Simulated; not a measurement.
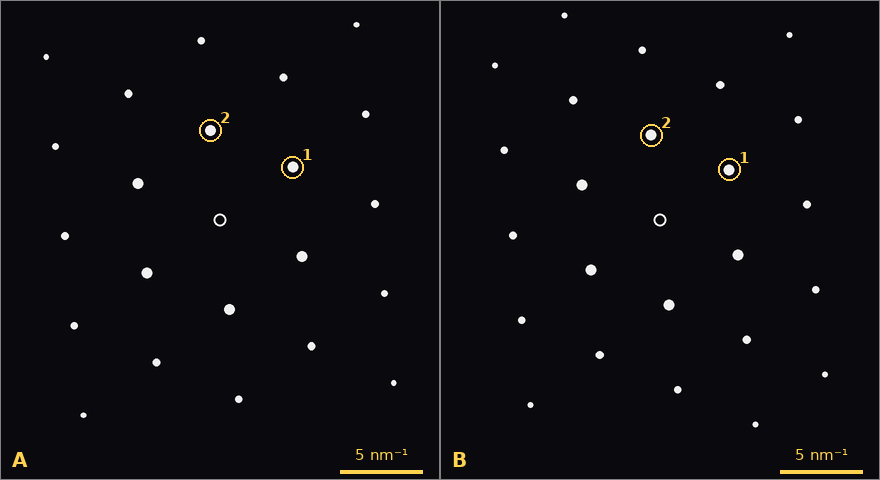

Kinematic electron diffraction patterns (120 kV, B = 0.5 Å², same scale) along [111] of the run's own cell, for the start and the end of one relaxation of Tl2O with DFT PBE, scalar-relativistic, plane waves, PAW. k mesh 12×12×12. The start is a generated model structure, and the relaxation ends in the nearest stationary point of its symmetry, not necessarily the ground state. Spot 1 is -1 0 1 and spot 2 is 0 -1 1 in both.

Start structure:

```yaml
crystal:
  lattice:
    - [1.90859, 1.10193, 5.76444]
    - [-1.90859, 1.10193, 5.76444]
    - [0.00000, -2.20385, 5.76444]
  atoms:
    - { symbol: Tl, position: [0.75000, 0.75000, 0.75000] }
    - { symbol: Tl, position: [0.25000, 0.25000, 0.25000] }
    - { symbol: O, position: [0.00000, 0.00000, 0.00000] }
```

**Which pattern belongs to the start structure, and which to the relaxed one?**

B is the start: its cell gives d(1) = 1.909 Å, d(2) = 1.909 Å and an angle of 60.0°. A is the relaxed structure, with d(1) = 1.810 Å (-5.2 %), d(2) = 1.810 Å (-5.2 %) and 60.0°.

**What did the relaxation do to the structure and the energy?**

The volume changed by +4.2 % to 25.26 Å³ an atom; with the mean shift removed, the atoms moved by up to 0.16 Å relative to the cell (Tl most); the space group stayed R-3m (No. 166); the free energy fell by 41 meV an atom. Relaxed cell: a = 6.997 Å, b = 6.997 Å, c = 6.997 Å, α = 29.98°, β = 29.98°, γ = 29.98°.

Cost: a run of the PBE cell relaxation behind this (3 atoms in its input) took 3.1 min on one thread of Arm Neoverse V2, with a peak memory of 0.51 GiB. The command was `dft run input.yaml --threads 1 --pin off --max-ram 2560MiB --backend cpu --events-out ev --progress --plain --runs-dir out`. The host was shared, so the time is rough. The program was a development build.
